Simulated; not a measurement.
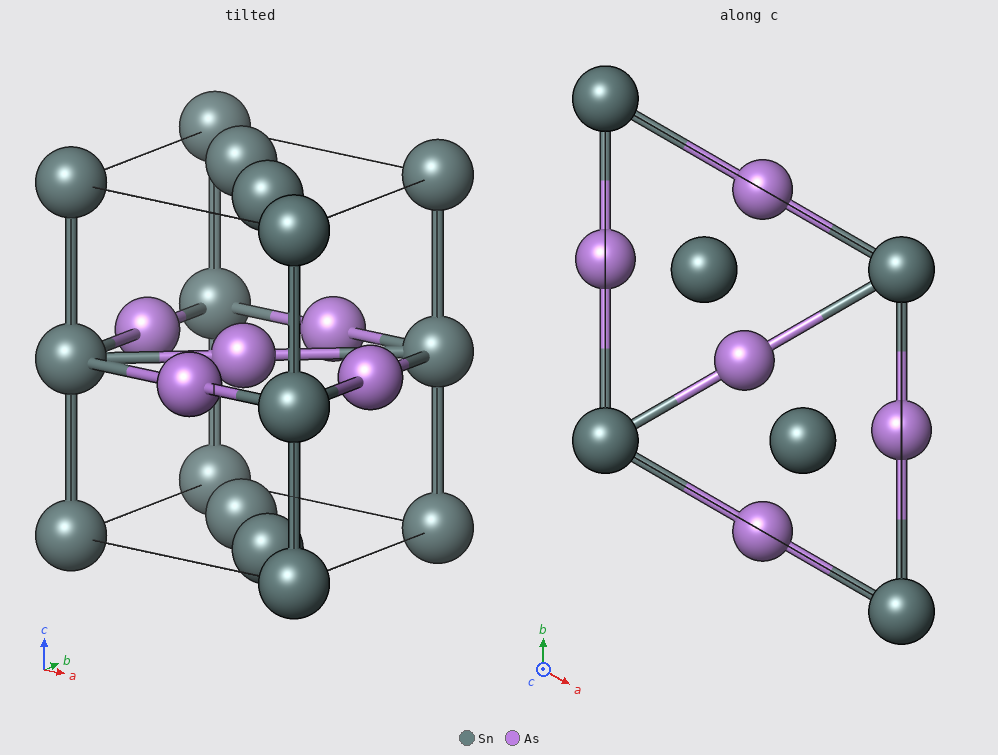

Drawn in the ball-and-stick manner and seen slightly off an axis and along the c axis. The conventional unit cell is drawn as a box. Cell: a = 5.94 Å, b = 5.94 Å, c = 5.75 Å, α = 90.00°, β = 90.00°, γ = 120.00°.

Its origin is a random cell made by a generator, so it need not be a real form of the compound. Earlier steps of the study may have refined or changed the cell and positions. An electronic-structure calculation with the program was run on it.

Q: Give a description of the structure.

A: The stoichiometry is Sn4As3. Its lattice is primitive hexagonal, its space group P-62m (No. 189). Atoms per cell: 7 (4 Sn, 3 As). Numbers of contacts at bonding distance: Sn 0 to 8 (mean 2.5) and As 2.

Calculation details: DFT PBE, scalar-relativistic, plane waves, PAW; plane-wave cutoff 420 eV, a 6×6×8 mesh of k-points, Gaussian smearing of 0.1 eV, no spin polarisation.

Q: Is it conducting or gapped at this level?

A: No gap: in this calculation bands cross the Fermi level.

Q: State the Bader charges by element.

A: Sn +0.03 to +0.44 e; As -0.36 e.

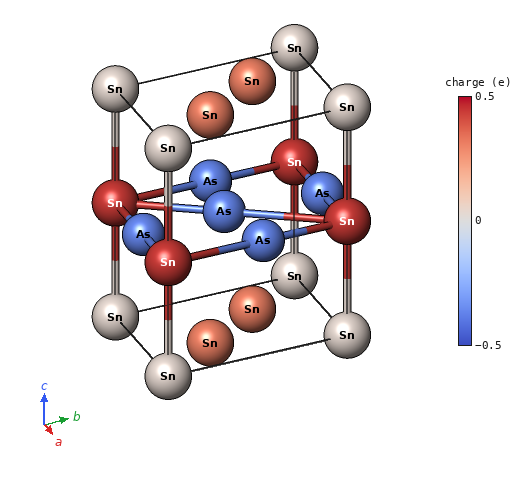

The atoms coloured by those charges. The run's cell of 7 atoms is drawn.

Q: Can this geometry be taken as optimised?

A: Yes. All forces vanish to within 0.01 eV/Å. The pressure is 0.0 GPa, close to zero.

Run time: the PBE single point behind this (7 atoms in its input) needed 3.5 min (wall time) on one thread of Intel Xeon Platinum 8259CL (Skylake/Cascade Lake), with a peak memory of 1.1 GiB. The command was `dft run input.yaml --threads 1 --pin off --max-ram 2560MiB --backend cpu --events-out ev --progress --plain --runs-dir out`. The host was shared, and the program was a development build.
